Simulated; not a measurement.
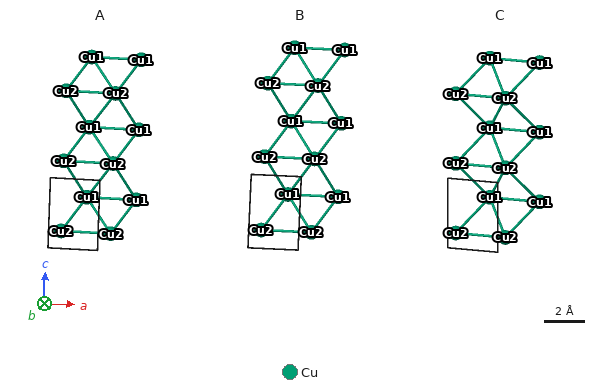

3 geometries from one relaxation of solid Cu (a generated structure, set up in P2_1/m) (coarse preliminary run), in shuffled order. Style: ball-and-stick. Shown: the cell of the calculation, repeated 2 × 1 × 3 with one cell outlined, along the b axis.

Method: DFT PBE, scalar-relativistic, plane waves, PAW. (plane-wave cutoff 420 eV; k-point mesh 6 × 6 × 6; occupations gaussian; smearing width 0.1 eV; no spin polarisation; cell and atoms relaxed; force threshold 0.04 eV/Å; at most 70 steps)

### Put them in the order of the run, from the start to the converged end.

C, A, B. They are steps 0, 2, 7, at +384 meV per atom, +17.0 meV per atom relative to the last. The largest moves relative to the cell, 0.26 Å, are those of Cu1 and Cu2. Cu1 goes along [−3 0 −1]. The drawn cell changes as follows: a 2.525 → 2.537 Å (+0.5 %), b 2.657 → 2.541 Å (−4.4 %), c 3.523 → 3.718 Å (+5.5 %), β 95.1° → 90.0°; the volume changes by +1.8 %. Near-neighbour distances that change, for instance: Cu1–Cu2 2.149 → 2.584 Å, Cu1–Cu2 (another image) 2.830 → 2.584 Å, Cu1–Cu2 (another image) 2.776 → 2.585 Å, Cu1–Cu1 2.657 → 2.541 Å. The space group (tolerance 0.01 Å) goes from P2_1/m (No. 11) to I4/mmm (No. 139). After 5 accepted moves (7 points after the start) the energy has fallen by 384 meV per atom. The largest force component goes from 3.3 to under 0.0001 eV/Å. Pressure: 18.38 GPa at the start and 0.16 GPa at the end. The line search rejected the trial step at point 4 of the run, counted from 0. At 1 point the geometry stayed and the basis and grid were re-selected for the new cell (energy shift of 0.3 meV per atom at most each time).

Limits of the set-up: the k-point mesh may be coarse for a cell with partly filled bands.

Cost: the PBE cell relaxation behind this (2 atoms in its input) needed 18 s of wall time on one thread of Arm Neoverse V2, with a peak memory of 0.32 GiB. The command was `dft run input.yaml --threads 1 --pin off --max-ram 2560MiB --backend cpu --events-out ev --progress --plain --runs-dir out`. The host was shared with other jobs. The program was a development build.
